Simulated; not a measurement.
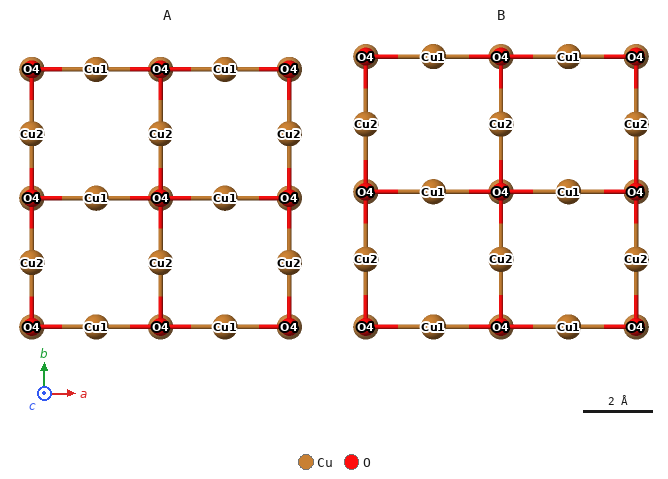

Two geometries of crystalline Cu3O (a generated structure, set up in Pm-3m) (coarse preliminary run), drawn at one scale. One is the start of a relaxation, the other its converged end. Style: ball-and-stick. Shown: the cell of the calculation, repeated 2 × 2 × 1 with one cell outlined, along the c axis.

Method: DFT PBE, scalar-relativistic, plane waves, PAW. Set-up: plane-wave cutoff 420 eV; k-point mesh 4 × 4 × 4; occupations gaussian; smearing width 0.1 eV; collinear spin; cell and atoms relaxed; force threshold 0.04 eV/Å; at most 70 steps.

Q: Which of the two is the end point?

A: Structure B is the relaxed one. The energy falls by 75.2 meV per atom in 4 accepted moves (6 points after the start). All forces vanish by symmetry, so only the cell relaxes. Pressure: 14.07 GPa at the start and 0.01 GPa at the end. At 2 points the geometry stayed and the basis and grid were re-selected for the new cell (energy shift of 6.3 meV per atom at most each time). No atom moves by more than 0.005 Å relative to the cell. The drawn cell changes as follows: a = b = c 3.782 → 3.970 Å (+5.0 %); the volume changes by +15.7 %. Some distances before and after: Cu–O 1.891 → 1.985 Å. The space group stays Pm-3m (No. 221). The program noted that the starting moments weren't kept. The run took 96 s on 1 thread of AMD EPYC (Zen 3), with other jobs on the host, peak memory 0.4 GiB.

Limits of the set-up: the k-point mesh may be coarse for a cell with partly filled bands.
